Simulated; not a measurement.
Consider Al$_{3}$Ni$_{2}$.

The calculation's input:

```
crystal:
  lattice:
    - [4.3769057312, 0.0, 0.0]
    - [0.0, 4.3769057312, 0.0]
    - [0.0, 0.0, 4.3769057312]
  atoms:
    - { symbol: Al, position: [0.5, 0.0, 0.0] }
    - { symbol: Al, position: [0.0, 0.5, 0.0] }
    - { symbol: Al, position: [0.0, 0.0, 0.5] }
    - { symbol: Ni, position: [0.5, 0.5, 0.5] }
    - { symbol: Ni, position: [0.0, 0.0, 0.0] }
basis:
  ecutwfc: 420
kpoints:
  mp_grid: { grid: [8, 8, 8] }
hamiltonian:
  xc: pbe
scf:
  occupations: { method: gaussian, width: 0.1 }
output:
  forces: true
  stress: true
  eigenvalues: true
  write_density: true
  write_potential: true
  elf: true
  volumetric_format: npy
relax:
  adjacent_minimum: "off"
  f_tol: 0.01
  max_steps: 80
  cell: { stress_tol: 0.05 }
```

Run with:

```sh
dft run input.yaml --threads 1 --pin off --max-ram 2560MiB --backend cpu --events-out ev --progress --plain --runs-dir out
```

Below, planes, directions and counts refer to the conventional cell (a = 4.38 Å, b = 4.38 Å, c = 4.38 Å, α = 90.00°, β = 90.00°, γ = 90.00°).

The fields are those of the run's last geometry, not of the input's.

Space group Pm-3m; a structure generated by program, which may or may not match a known phase; computed without spin polarisation.

Method: DFT PBE, scalar-relativistic, plane waves, PAW.

What will maps of the valence pseudo-density and electron localisation function show?

Answer. Al–Ni (2.19 Å): the density is about 0.49 e/Å³ at the midpoint; the ELF peaks at about 0.60 between the atoms.

Does the calculation make it a metal, or give it a gap?

Answer. It has no gap at the Fermi level at this level of theory.

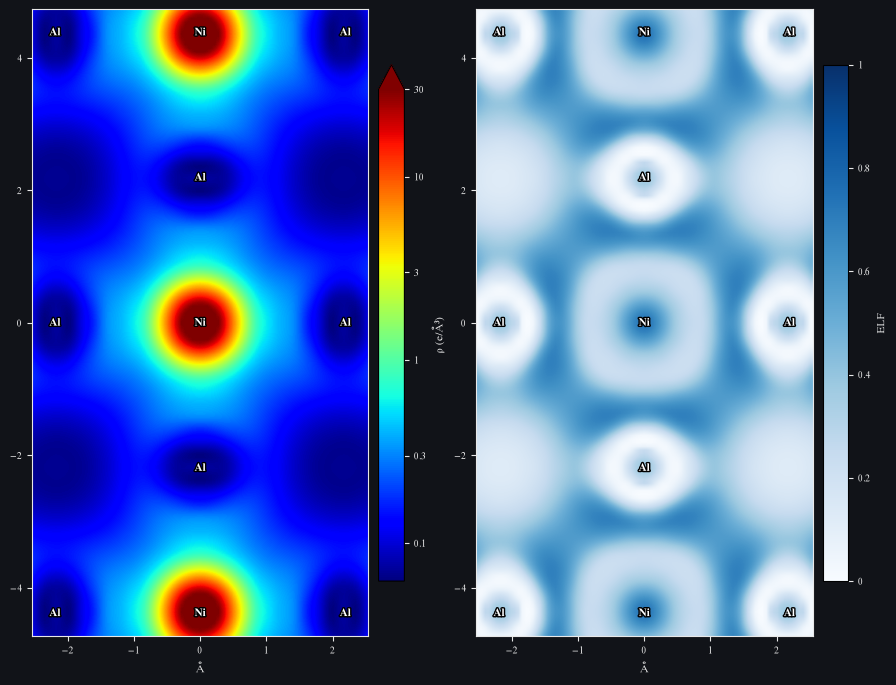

Computed valence pseudo-density and electron localisation function on the (001) plane of the conventional cell, in this order. 

The PBE cell relaxation behind this (5 atoms in its input) took 20 s of wall time on one thread of Arm Neoverse V1, with a peak memory of 0.37 GiB. The host was shared, and the program was a development build.
